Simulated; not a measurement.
# How the conductance of W/GaN/W changes with thickness

How fast does the current through W/GaN/W fall with each added layer? Both electrodes are W bcc(001); the barrier is GaN zinc blende(001) (N and N faces). In the first transport cell, after relaxation, the nearest pair of electrode and barrier is W–N at 2.01 Å, along the normal, at the lower face and W–N at 2.01 Å, along the normal, at the upper one. All share a net of side 3.17 Å, which strains the lower electrode by +0.0 % and the barrier by -1.5 %, against typed lattice constants near PBE's. The first steps treat the bulk electrodes alone.

Main program and level: unnamed code; PBE DFT, plane waves, PAW files, in the first sound run; inputs show where later runs differ.

### 1. The starting structure

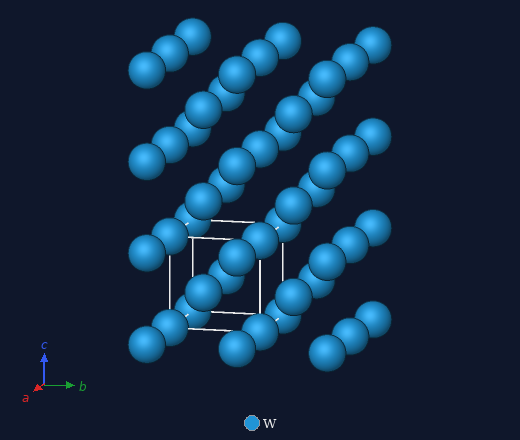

The starting structure, seen slightly off an axis (tungsten blue). 2×2×3 cells are drawn. Some periodic images of atoms are drawn too.

### 2. Layer spacing of the electrode

The electrode is held to the junction's net and relaxed along the normal; its spacing is used for the ideal lead layers.

The input, input.yaml:

```yaml
crystal:
  lattice:
    - [3.17, 0.0, 0.0]
    - [0.0, 3.17, 0.0]
    - [0.0, 0.0, 3.17]
  atoms:
    - { symbol: W, position: [0.0, 0.0, 0.0] }
    - { symbol: W, position: [0.5, 0.5, 0.5] }
kpoints:
  mp_grid: { grid: [10, 10, 10] }
scf:
  occupations: { method: fermi_dirac, width: 0.1 }
  max_iter: 150
hamiltonian:
  xc: pbe
relax:
  f_tol: 0.01
  max_steps: 40
  cell: { fix: [a, b, angles] }
```

The run is started by

```sh
> dft run input.yaml --threads 4 --pin off --max-ram 12288MiB --backend cpu --events-out ev --progress --plain --runs-dir out
```

Numbers of over 12 decimals in the logs are rounded to 6 here.

The program printed:

```text
Warning: crystal.symmetry: narrowed to the stabiliser of the fixed cell quantities (relax.cell.fix) — unitary ops 96 → 32. The narrowing is safe, since a smaller group never makes results wrong: the run goes on under it, on as many k-points as the starting group would need, or more. Excluded: 64 operations that would move a fixed cell quantity at a test strain (relax.cell.fix fixes a, b, alpha, beta, gamma). The cell can leave their symmetry as it relaxes.
Engine: dft, aarch64-unknown-linux-gnu
Pseudopotentials: kind: paw
Pseudopotential: W, paw, valence charge 14, recommended cutoff 420 eV (normal), W.paw
Functional definition: PBE
  parameter kappa = 0.804
  parameter beta = 0.066725
  exchange = pbe_x(kappa = kappa, mu = beta*pi^2/3)
  correlation = pbe_c(beta = beta)
Crystal: 2 atoms, lattice volume = 31.855 Å³
Basis set: ecut = 420 eV, 619 PW (Γ), exchange–correlation on 48×48×48 points (8 copies of the dense FFT grid, shifted against one another)
Bands: 18, of which v1, the nominal top of the filled ones, is band 14 counted from 1 (13 counted from 0)
Symmetry: 32 space group operations
k-points: 126 of 1000
Non-local potential: W, projectors of the file, l = 0: 3, l = 1: 2, l = 2: 2, l = 3: 1
PAW form: soft (Blöchl's): semilocal exchange-correlation on the pseudo side does not see the compensation charge
PAW one-centre angular grid: W, 590 points (default); XC on 64 Gauss nodes
Initial density: superposition of atomic densities (neutral atoms: chi_scale 0, normalization atom), corrected by the library's trained network
Initial wavefunctions: pseudopotential atomic-orbital guess
Functional: x = pbe(κ = 0.804, μ = 0.219515), c = pbe(β = 0.066725)
SCF iter   1: F=—  HF=-20769.658189 eV  |F-HF|=—  |Δ(HF+E_count)|=         —  Δρ=1.65e-3  dr2=3.03e-4  ethr=1.77e-3  ⟨swp⟩=5.0  Hψ=9307  notcnv=0
preconditioner: auto → none  [metal: Δε(μ)=0.165 eV  Ē_g=5.609 eV  σ=0.100 eV  W_gap=0.38  n_scr=6 (ndim 8)  ℏωp=22.8 eV  f_vac=0.000  D(μ)=0.81/eV (n_scr^D=6)  sad-step TF]
SCF iter   2: F=—  HF=-20769.659035 eV  |F-HF|=—  |Δ(HF+E_count)|=   8.46e-4  Δρ=1.01e-3  dr2=1.26e-4  ethr=1.08e-6  ⟨swp⟩=2.4  Hψ=5081  notcnv=0
SCF iter   3: F=—  HF=-20769.659093 eV  |F-HF|=—  |Δ(HF+E_count)|=   5.81e-5  Δρ=2.69e-4  dr2=1.21e-5  ethr=4.48e-7  ⟨swp⟩=2.0  Hψ=3899  notcnv=0
SCF iter   4: F=—  HF=-20769.659083 eV  |F-HF|=—  |Δ(HF+E_count)|=   1.02e-5  Δρ=1.07e-4  dr2=1.50e-6  ethr=4.31e-8  ⟨swp⟩=3.0  Hψ=4141  notcnv=0
iter 5 did not close the SCF: its close was put off for the readings that it lacked (scf_convergence_deferred on its scf_iter line)
SCF iter   5: F=-20769.659082 eV  HF=-20769.659082 eV  |F-HF|=1.30e-9  |Δ(HF+E_count)|=   4.22e-7  Δρ=5.40e-6  dr2=4.92e-9  ethr=5.37e-9  ⟨swp⟩=2.1  Hψ=3786  notcnv=0
SCF iter   6: F=-20769.659082 eV  HF=-20769.659082 eV  |F-HF|=2.55e-10  |Δ(HF+E_count)|=  1.56e-10  Δρ=1.63e-6  dr2=3.26e-10  ethr=1.76e-11  ⟨swp⟩=1.7  Hψ=6970  notcnv=0
SCF 1 converged in 6 iterations: F = -20769.659082 eV  dr2 = 3.26e-10
  greatest PAW one-centre occupation: 1.000 electrons in one spin orbital (limit 2), on the W atom at site 1 (counted from 0), in its partial waves of l = 0
relax step   1: F+E_penalty+E_count = -20769.65908245 eV  Δ(F+E_penalty+E_count) = +0.000e0 eV  max|allowed force component| = 8.875e-30 eV/Å  Δτ_max = 0.0000 Å  P = +4.091 GPa  Ω = 31.855 Å³  fix = [a, b, alpha, beta, gamma]  reactions: a +4.091, b +4.091 GPa  (6 SCF iters, dr2 threshold 1.00e-7 eV, accepted)
Crystal: 2 atoms, lattice volume = 32.844 Å³
Basis set: ecut = 420 eV, 643 PW (Γ), exchange–correlation on 48×48×48 points (8 copies of the dense FFT grid, shifted against one another)
Initial density: handed on by an earlier stage of this run
Initial wavefunctions: those handed on with the density
iter 1 solved again at ethr=4.33e-6 eV; its pass at ethr=3.10e-3 eV (dr2=1.21e-3 eV) is discarded
SCF iter   1: F=—  HF=-20769.634556 eV  |F-HF|=—  |Δ(HF+E_count)|=         —  Δρ=3.27e-3  dr2=1.28e-3  ethr=4.33e-6  ⟨swp⟩=2.6  Hψ=14407  notcnv=0
preconditioner: auto → none  [metal: Δε(μ)=0.021 eV  Ē_g=5.422 eV  σ=0.100 eV  W_gap=0.05  n_scr=6 (ndim 8)  ℏωp=22.4 eV  f_vac=0.000  D(μ)=0.90/eV (n_scr^D=6)]
SCF iter   2: F=—  HF=-20769.634516 eV  |F-HF|=—  |Δ(HF+E_count)|=   3.99e-5  Δρ=1.55e-3  dr2=2.61e-4  ethr=4.33e-6  ⟨swp⟩=1.0  Hψ=2270  notcnv=0
SCF iter   3: F=—  HF=-20769.634553 eV  |F-HF|=—  |Δ(HF+E_count)|=   3.77e-5  Δρ=1.40e-4  dr2=2.20e-6  ethr=9.33e-7  ⟨swp⟩=1.0  Hψ=2270  notcnv=0
SCF iter   4: F=—  HF=-20769.634553 eV  |F-HF|=—  |Δ(HF+E_count)|=   5.63e-7  Δρ=1.26e-5  dr2=3.06e-8  ethr=7.87e-9  ⟨swp⟩=2.7  Hψ=3701  notcnv=0
iter 5 did not close the SCF: its close was put off for the readings that it lacked (scf_convergence_deferred on its scf_iter line)
SCF iter   5: F=-20769.634553 eV  HF=-20769.634553 eV  |F-HF|=7.02e-10  |Δ(HF+E_count)|=   8.73e-9  Δρ=4.30e-6  dr2=1.39e-9  ethr=1.09e-10  ⟨swp⟩=2.0  Hψ=3825  notcnv=0
SCF iter   6: F=-20769.634553 eV  HF=-20769.634553 eV  |F-HF|=1.82e-11  |Δ(HF+E_count)|=  7.46e-10  Δρ=5.54e-7  dr2=2.42e-11  ethr=4.98e-12  ⟨swp⟩=1.1  Hψ=5207  notcnv=0
SCF 2 converged in 6 iterations: F = -20769.634553 eV  dr2 = 2.42e-11
relax step   2: F+E_penalty+E_count = -20769.63455280 eV  Δ(F+E_penalty+E_count) = +2.453e-2 eV  max|allowed force component| = 1.578e-30 eV/Å  Δτ_max = 0.0000 Å  P = -4.963 GPa  Ω = 32.844 Å³  energy of the carried Pulay correction = -4.625e-4 eV  fix = [a, b, alpha, beta, gamma]  (6 SCF iters, dr2 threshold 2.00e-7 eV, rejected (line search))
Crystal: 2 atoms, lattice volume = 32.119 Å³
iter 1 solved again at ethr=2.24e-6 eV; its pass at ethr=3.10e-3 eV (dr2=6.28e-4 eV) is discarded
SCF iter   1: F=—  HF=-20769.661980 eV  |F-HF|=—  |Δ(HF+E_count)|=         —  Δρ=2.39e-3  dr2=6.54e-4  ethr=2.24e-6  ⟨swp⟩=2.5  Hψ=14236  notcnv=0
preconditioner: auto → none  [metal: Δε(μ)=0.132 eV  Ē_g=5.560 eV  σ=0.100 eV  W_gap=0.31  n_scr=6 (ndim 8)  ℏωp=22.7 eV  f_vac=0.000  D(μ)=0.81/eV (n_scr^D=6)]
SCF iter   2: F=—  HF=-20769.661961 eV  |F-HF|=—  |Δ(HF+E_count)|=   1.88e-5  Δρ=1.14e-3  dr2=1.35e-4  ethr=2.24e-6  ⟨swp⟩=1.0  Hψ=2270  notcnv=0
SCF iter   3: F=—  HF=-20769.661980 eV  |F-HF|=—  |Δ(HF+E_count)|=   1.92e-5  Δρ=9.92e-5  dr2=1.05e-6  ethr=4.80e-7  ⟨swp⟩=1.0  Hψ=2270  notcnv=0
SCF iter   4: F=—  HF=-20769.661979 eV  |F-HF|=—  |Δ(HF+E_count)|=   1.59e-6  Δρ=9.46e-6  dr2=1.46e-8  ethr=3.74e-9  ⟨swp⟩=2.6  Hψ=3736  notcnv=0
SCF iter   5: F=—  HF=-20769.661979 eV  |F-HF|=—  |Δ(HF+E_count)|=   3.00e-9  Δρ=3.26e-6  dr2=7.42e-10  ethr=5.21e-11  ⟨swp⟩=2.0  Hψ=3839  notcnv=0
SCF iter   6: F=-20769.661979 eV  HF=-20769.661979 eV  |F-HF|=7.28e-12  |Δ(HF+E_count)|=  4.40e-10  Δρ=3.38e-7  dr2=8.27e-12  ethr=1.00e-12  ⟨swp⟩=5.0  Hψ=10901  notcnv=0
SCF 3 converged in 6 iterations: F = -20769.661979 eV  dr2 = 8.27e-12
relax step   3: F+E_penalty+E_count = -20769.66197866 eV  Δ(F+E_penalty+E_count) = -2.896e-3 eV  max|allowed force component| = 1.972e-31 eV/Å  Δτ_max = 0.0000 Å  P = +1.497 GPa  Ω = 32.119 Å³  energy of the carried Pulay correction = -1.248e-4 eV  fix = [a, b, alpha, beta, gamma]  reactions: a +2.435, b +2.435 GPa  (6 SCF iters, accepted)
[...]
relax step   4: F+E_penalty+E_count = -20769.66201674 eV  Δ(F+E_penalty+E_count) = -3.808e-5 eV  max|allowed force component| = 3.796e-30 eV/Å  Δτ_max = 0.0000 Å  P = +1.718 GPa  Ω = 32.096 Å³  energy of the carried Pulay correction = -1.140e-4 eV  fix = [a, b, alpha, beta, gamma]  reactions: a +2.577, b +2.577 GPa  (6 SCF iters, dr2 threshold 2.00e-7 eV, accepted)
Initial wavefunctions: pseudopotential atomic-orbital guess (no wavefunctions were taken with the density)
iter 1 solved again at ethr=1.40e-8 eV; its pass at ethr=3.10e-3 eV (dr2=3.92e-6 eV) is discarded
SCF iter   1: F=—  HF=-20769.662138 eV  |F-HF|=—  |Δ(HF+E_count)|=         —  Δρ=2.64e-5  dr2=3.15e-8  ethr=1.40e-8  ⟨swp⟩=3.8  Hψ=16789  notcnv=0
SCF iter   2: F=—  HF=-20769.662135 eV  |F-HF|=—  |Δ(HF+E_count)|=   3.38e-6  Δρ=1.30e-5  dr2=6.95e-9  ethr=1.12e-10  ⟨swp⟩=2.9  Hψ=4211  notcnv=0
SCF iter   3: F=—  HF=-20769.662135 eV  |F-HF|=—  |Δ(HF+E_count)|=   4.70e-9  Δρ=8.39e-7  dr2=7.43e-11  ethr=2.48e-11  ⟨swp⟩=2.9  Hψ=4159  notcnv=0
iter 4 did not close the SCF: its close was put off for the readings that it lacked (scf_convergence_deferred on its scf_iter line)
SCF iter   4: F=-20769.662135 eV  HF=-20769.662135 eV  |F-HF|=3.64e-12  |Δ(HF+E_count)|=  3.64e-11  Δρ=1.92e-7  dr2=3.08e-12  ethr=1.00e-12  ⟨swp⟩=1.5  Hψ=2777  notcnv=0
iter 5 did not close the SCF: its close was put off for the readings that it lacked (scf_convergence_deferred on its scf_iter line)
SCF iter   5: F=-20769.662135 eV  HF=-20769.662135 eV  |F-HF|=3.64e-12  |Δ(HF+E_count)|=  3.64e-12  Δρ=2.84e-8  dr2=9.25e-14  ethr=1.00e-12  ⟨swp⟩=1.0  Hψ=2268  notcnv=0
iter 6 did not close the SCF: its close was put off for the readings that it lacked (scf_convergence_deferred on its scf_iter line)
SCF iter   6: F=-20769.662135 eV  HF=-20769.662135 eV  |F-HF|=7.28e-12  |Δ(HF+E_count)|=  3.64e-12  Δρ=3.89e-9  dr2=1.45e-15  ethr=1.00e-12  ⟨swp⟩=1.0  Hψ=2268  notcnv=0
iter 7 did not close the SCF: its close was put off for the readings that it lacked (scf_convergence_deferred on its scf_iter line)
SCF iter   7: F=-20769.662135 eV  HF=-20769.662135 eV  |F-HF|=1.09e-11  |Δ(HF+E_count)|=  1.09e-11  Δρ=5.91e-10  dr2=1.16e-16  ethr=1.00e-12  ⟨swp⟩=1.0  Hψ=2268  notcnv=0
SCF iter   8: F=-20769.662135 eV  HF=-20769.662135 eV  |F-HF|=3.64e-12  |Δ(HF+E_count)|=  1.82e-11  Δρ=8.17e-11  dr2=1.59e-18  ethr=1.00e-12  ⟨swp⟩=2.2  Hψ=5729  notcnv=0
SCF 5 converged in 8 iterations: F = -20769.662135 eV  dr2 = 1.59e-18
relax step   5: F+E_penalty+E_count = -20769.66213493 eV  Δ(F+E_penalty+E_count) = -1.182e-4 eV  max|allowed force component| = 1.578e-30 eV/Å  Δτ_max = 0.0000 Å  P = +1.717 GPa  Ω = 32.096 Å³  fix = [a, b, alpha, beta, gamma]  reactions: a +2.576, b +2.576 GPa  stress off target by 3.58e-4 GPa on what of the cell is left free  SCF on the basis re-selected at this cell (its energy is not comparable with the rows above)  (8 SCF iters)
basis re-selected at this cell: Δ(F+E_penalty+E_count) = -1.182e-4 eV, ΔP = -0.001 GPa vs the last step (what re-selecting the basis moved, of the pressure what is left beyond the Pulay correction that the steps carried, after the strain that the cell walked since its last selection, with what the two solves' SCF thresholds leave and, on support functions, any second-order correction that the steps lacked; it is no m [...]
SCF converged after 8 iterations
Free energy (F): -20769.662135 eV
Harris-Foulkes:  -20769.662135 eV  (|F-HF|=3.64e-12)
Internal energy: -20769.634300 eV  (E = F + TS)
E sigma→0 (E₀):  -20769.648217 eV
Entropy (-TS):   -0.027835 eV (-13.917 meV/atom)
Fermi energy:    22.295164 eV
--- Per-component energies (eV) ---
  E_band       = -171.309411
  E_kinetic    = 899.528471
  E_local      = -1214.069933  (includes V_loc(G=0)·N_el)
  E_nonlocal   = 0.543098
  E_hartree    = 434.996127
  E_xc         = -533.852014
  E_vxc        = -477.538395  (∫ρ·V_xc dr)
  E_paw        = -17124.812304  (= ΣΔE_a)
  E_vpaw       = -249.764784  (= ΣTr[D̂ρ^β])
  E_aug_tail   = -0.000123  (compensation charges beyond the density's cutoff)
  E_ewald      = -3231.967623
  E_smearing   = -0.027835  (= −TS)
  E_closure    = 0.000000  (closes the sum)
  Σ components = -20769.662135   (vs F -20769.662135, Δ=0.00e0)
--- Forces (eV/Å), atoms counted from 1 ---
  atom   1  W      0.00000000     0.00000000     0.00000000
  atom   2  W      0.00000000     0.00000000    -0.00000000
  max |Σ_I F_I| component: 1.38e-29 eV/Å
--- Stress (GPa, compression-positive) ---
        2.575542       0.000000       0.000000
        0.000000       2.575542       0.000000
        0.000000       0.000000      -0.000358
  P = ⅓ Tr σ = 1.7169 GPa (17.169 kbar)
--- Relaxed structure (4 steps of the walk, 3 accepted, 1 SCFs on fresh bases) ---
  F+E_penalty+E_count = -20769.66213493 eV   max|allowed force component| = 1.578e-30 eV/Å   (the final SCF, on the basis selected at the relaxed cell)
  cell:  # Å, volume = 32.0960 Å³
    - [3.17, 0, 0.0]
    - [0, 3.17, 0.0]
    - [0.0, 0.0, 3.193983]
  atoms:
    - { symbol: W, position: [0.0, 0.0, 0.0] }
    - { symbol: W, position: [0.5, 0.5, 0.500000] }
```

Elapsed: 4.2 s, on 4 threads of Arm Neoverse V2, shared host; peak memory 0.36 GiB; 14 s of CPU time.

The steps of the relaxation:

```csv
step,energy less that of the first step (eV),largest force component (eV/Å),pressure (GPa),volume (Å³)
1,0.0000,0.0000,4.09,31.86
2,0.0245,0.0000,-4.96,32.84
3,-0.0029,0.0000,1.50,32.12
4,-0.0029,0.0000,1.72,32.10
5*,-0.0031,0.0000,1.72,32.10
```

Relaxation steps marked * repeat the geometry before them on a plane-wave basis chosen anew for their cell, so energy and pressure can jump there. Relaxation step 2 was tried and not accepted.

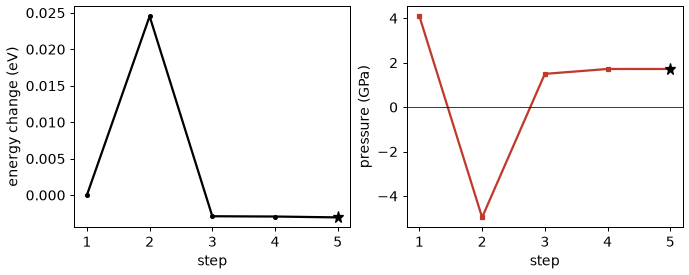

Energy and pressure along the relaxation. Stars mark steps on a basis chosen anew.

```csv
cell as run,before,after,change
a (Å),3.170,3.170,+0.0 %
b (Å),3.170,3.170,+0.0 %
c (Å),3.170,3.194,+0.8 %
volume (Å³/atom),15.93,16.05,+0.8 %
```

Final coordinates:

```xyz
2
Lattice="3.1700 0.0000 0.0000 0.0000 3.1700 0.0000 0.0000 0.0000 3.1940" Properties=species:S:1:pos:R:3 pbc="T T T"
W     0.0000    0.0000    0.0000
W     1.5850    1.5850    1.5970
```

Numbers from this step:

```
free energy  : -20769.6621 eV
Fermi energy : 22.30 eV
pressure     : 1.717 GPa
```

The cell grew by 0.8 % in volume.

[end of part 1 of 6]

[Logs are printed without paths, hosts, clocks, repeated set-up lines and the standing remarks that a program may print on its own settings, such as how far it seeks lower states.]

[Hosts, paths, dates, database ids (printed as entryN), source tags and the programs' standing remarks are cut or masked in the printed files.]
